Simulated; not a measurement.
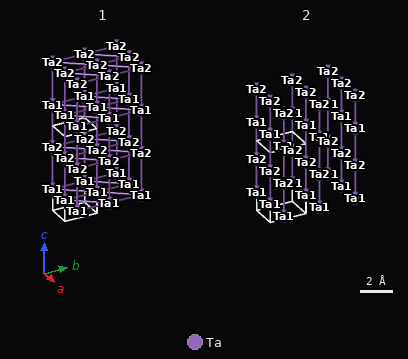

Two geometries of solid Ta (built on the random type) (coarse preliminary run), drawn at one scale. One is the start of a relaxation, the other its converged end. A ball-and-stick model of the cell of the calculation, repeated 2 × 2 × 2 with one cell outlined, seen slightly off an axis.

All numbers below come from DFT PBE, scalar-relativistic, plane waves, PAW. Settings: plane-wave cutoff 420 eV; k-point mesh 6 × 6 × 4; occupations gaussian; smearing width 0.1 eV; no spin polarisation; cell and atoms relaxed; force threshold 0.04 eV/Å; at most 70 steps.

Which of the two is the end point?

Structure 1 is the relaxed one. Case: random cell with space group P6/mmm (No. 191). The largest moves relative to the cell, 0.077 Å, are those of Ta1 and Ta2. Ta1 goes along −c. The volume changes by −2.0 %, with a = b 3.200 → 2.878 Å (−10.1 %), c 4.522 → 5.482 Å (+21.2 %). Near-neighbour distances that change, for instance: Ta1–Ta2 2.134 → 2.741 Å, Ta1–Ta2 (another image) 2.388 → 2.741 Å, Ta1–Ta1 3.200 → 2.878 Å. The space group stays P6/mmm (No. 191). After 6 accepted moves (7 points after the start) the energy has fallen by 1337 meV per atom. Largest force component: 6.4 eV/Å at the start, 0.001 eV/Å at the end. The pressure goes from 19.88 to 0.07 GPa. The SCF was repeated once at an unchanged geometry on a basis and grid sized afresh for the cell, which shifted the energy by 1.8 meV per atom at most. The run took of the order of 15 core-seconds on a shared host.
